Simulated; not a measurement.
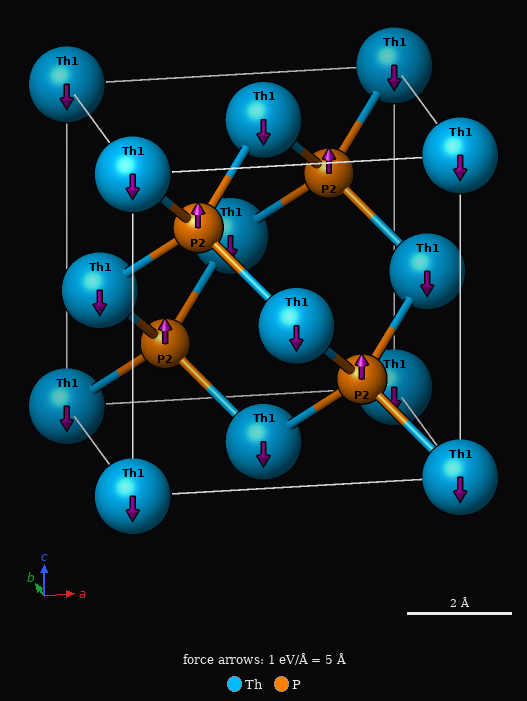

A changed version of crystalline ThP (built on the zincblende type), with the computed forces as purple arrows. Besides, the cell is strained by +0.5 % along [1 1 0], −0.5 % along [1 −1 0], none along the third axis (volume 0.0 %). Style: ball-and-stick. Shown: the conventional cell (4 times the calculation's cell), slightly off an axis. Lengths and directions refer to the drawn axes.

Theory: DFT PBE, scalar-relativistic, plane waves, PAW. Set-up: plane-wave cutoff 420 eV; k-point mesh 10 × 10 × 10; occupations gaussian; smearing width 0.05 eV; no spin polarisation.

### How do the forces relate to the distortion?

The atoms keep their fractional coordinates. No relaxation follows. Near-neighbour distances before and after: P–Th 2.788 → 2.778 to 2.797 Å. The space group (tolerance 0.01 Å) goes from F-43m (No. 216) to Imm2 (No. 44). The energy changes by less than 1 meV per atom. Pressure: 0.0 GPa before, 0.0 GPa after. The principal stresses (compression positive) are 0.5 GPa along [1 −1 0], −0.5 GPa along [1 1 0], none along the third axis. The largest forces, 0.11 eV/Å, act on Th1 and P2; on P2 it points along +c.

Wall times with 2 atoms in the input: PBE single point, 5.4 s on 2 threads of Arm Neoverse V1; PBE elastic-constant run, 2.1 min on 2 threads (processor not recorded). This isn't a like-for-like benchmark. Some hosts were shared with other jobs. The program was a development build.
